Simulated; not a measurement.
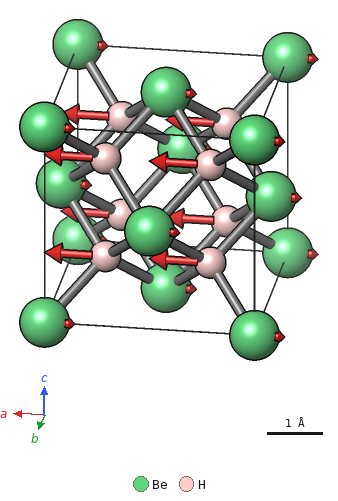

One vibrational mode of a crystal of BeH2 (a generated structure) at a fixed volume at the zone centre. The red arrows are the displacements of the atoms (eigenvector over the root of the mass), of arbitrary overall length and sign. The picture is a ball-and-stick view of the conventional cell (4 times the calculation's cell), seen from a free direction. Lengths and directions refer to the drawn axes.

Computed with DFT LDA, scalar-relativistic, plane waves, PAW.

The input:
```yaml
crystal:
  lattice:
    - [0.0, 1.9555, 1.9555]
    - [1.9555, 0.0, 1.9555]
    - [1.9555, 1.9555, 0.0]
  atoms:
    - { symbol: Be, position: [0.0, 0.0, 0.0] }
    - { symbol: H, position: [0.25, 0.25, 0.25] }
    - { symbol: H, position: [0.75, 0.75, 0.75] }
basis:
  ecutwfc: 420
kpoints:
  mp_grid: { grid: [18, 18, 18] }
hamiltonian:
  xc: lda
scf:
  occupations: { method: fermi_dirac, width: 0.15 }
output:
  eigenvalues: true
phonons:
  method: dfpt
  eigenvectors: true
```

Run as
```bash
dft run input.yaml --threads 1 --pin off --max-ram 1228MiB --backend cpu --events-out ev --progress --plain --runs-dir out
```

The frequencies depend somewhat on the k-mesh and the smearing.

Question: Give the symmetry, activity and frequency of this mode.

Answer: This is the T₁u mode (triply degenerate; one member of the set is drawn) at 55.6 meV, the lowest optical level, infrared-active by symmetry. The H sublattice moves against the Be sublattice, along a; the kinetic energy is shared as H 82 %, Be 18 %. The crystal is a metal, so free carriers screen the infrared response.

Run time: the LDA phonon run behind this took 17 s of wall time on one thread of Arm Neoverse N1, with a peak memory of 0.39 GiB. The host was shared, and the program was a development build.
